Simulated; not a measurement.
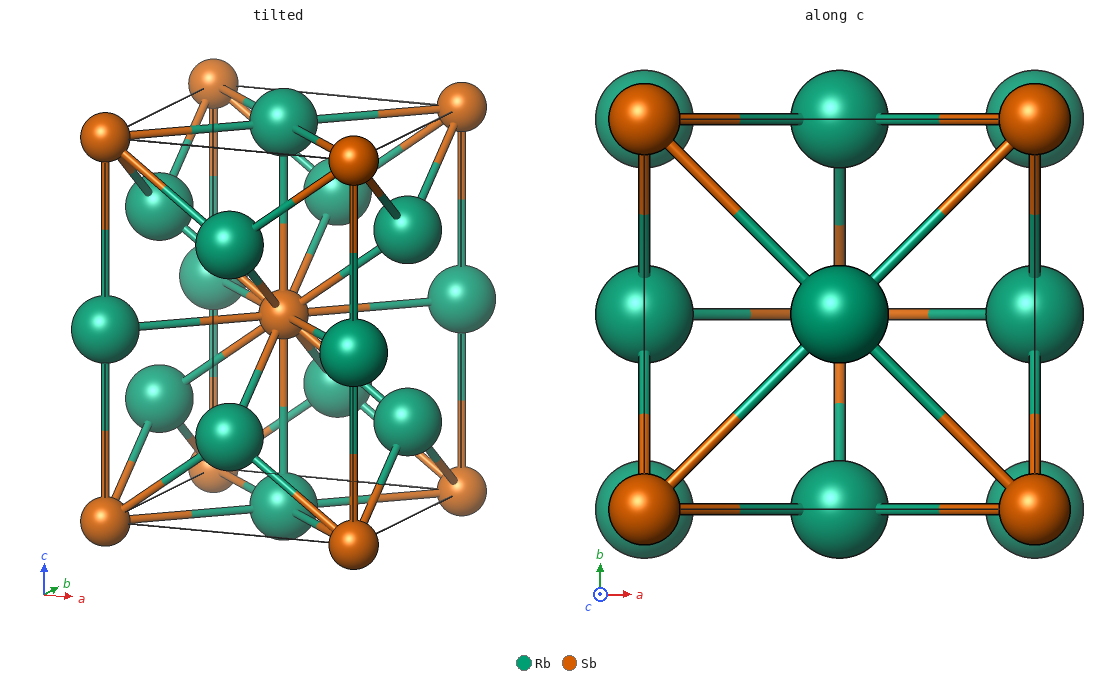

Drawn in the ball-and-stick manner and seen slightly off an axis and along the c axis. The conventional unit cell is outlined; an atom on or near a face, edge or corner is repeated at each equivalent position.

Rb₃Sb, space group I4/mmm (No. 139), a = 6.248 Å, b = 6.248 Å, c = 9.077 Å, α = 90.00°, β = 90.00°, γ = 90.00°. It derives from a structure type filled with these elements by a generator (whether the compound takes this form wasn't checked). The cell was then strained or its atoms displaced on purpose. It went into a calculation with the program.

This one geometry was computed with an electronic-structure code (DFT, plane waves, PAW) at three levels of theory: r2SCAN, PBE and HSE06. It was relaxed with r2SCAN and then strained.

### How does the band gap change with the level of theory?

PBE: a gap of 0.43 eV, indirect; r2SCAN: a gap of 0.94 eV, indirect; HSE06: a gap of 0.99 eV, indirect.

### Collect the results in a table.

| level | cutoff (eV) | k-mesh of the run's cell | gap (eV) | pressure (GPa) |
| --- | --- | --- | --- | --- |
| r2SCAN | 500 | 6×6×6 | 0.94 | -0.3 |
| PBE | 420 | 6×6×6 | 0.43 | 0.2 |
| HSE06 | 420 | 4×4×4 | 0.99 | -0.1 |

Gaps are taken on the k-mesh, the band path or extra points of each run.

Wall time of the runs with 4 atoms in the input: PBE single point, 3.2 s; r2SCAN single point, 6.1 s; HSE06 single point, 86 s. They ran on 4 threads of Arm Neoverse V1. Each time covers all that its run computed. The hosts were shared, so the times are rough. The program was a development build.
